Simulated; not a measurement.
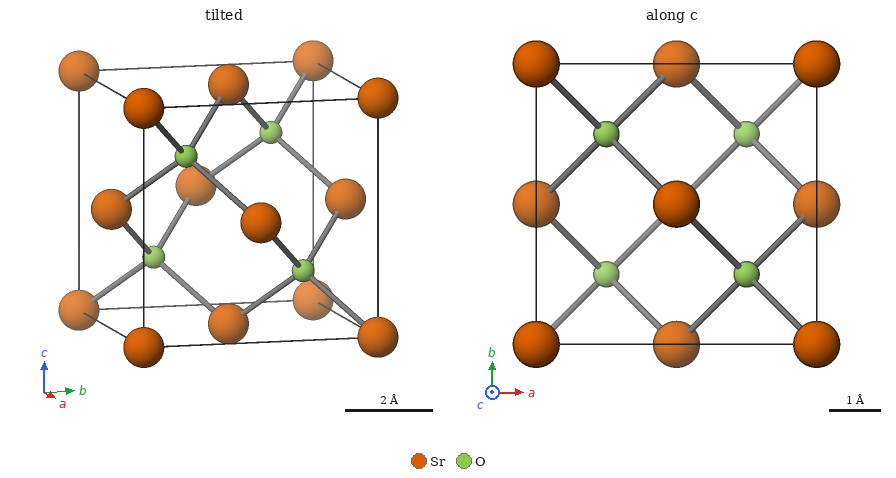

This ball-and-stick model is shown slightly off an axis and along the c axis. The edges of the drawn cell (a repeat of the simulation cell) are marked.

SrO, a = 5.602 Å, b = 5.602 Å, c = 5.585 Å, α = 90.00°, β = 90.00°, γ = 90.00°. Strictly the space group is I-4m2 (No. 119, within 0.01 Å). It is a distorted form of a face-centred cubic structure, space group F-43m (No. 216) within 0.25 Å: zinc blende (sphalerite type). Its origin is a structure type filled with these elements by a generator (whether the compound takes this form wasn't checked). The cell was then strained or its atoms displaced on purpose. It was run through an electronic-structure code as a DFT input.

This one geometry was computed with an electronic-structure code (DFT, plane waves, PAW) at three levels of theory: PBE, HSE06 and r2SCAN. It was relaxed with r2SCAN and then strained.

Q: How does the band gap change with the level of theory?

A: PBE: a gap of 2.50 eV, indirect; r2SCAN: a gap of 2.87 eV, indirect; HSE06: a gap of 3.83 eV, indirect.

Q: Collect the results in a table.

A:
| level | cutoff (eV) | k-mesh of the run's cell | gap (eV) | pressure (GPa) |
| --- | --- | --- | --- | --- |
| PBE | 420 | 8×8×8 | 2.50 | 0.6 |
| HSE06 | 420 | 6×6×6 | 3.83 | -0.7 |
| r2SCAN | 500 | 8×8×8 | 2.87 | -0.4 |

Gaps are taken on the k-mesh, the band path or extra points of each run.

Wall times with 2 atoms in the input: PBE single point, 1.2 s; r2SCAN single point, 2.7 s; HSE06 single point, 24 s. They ran on 4 threads (processor not recorded). Each time covers all that its run computed. The program was a development build.
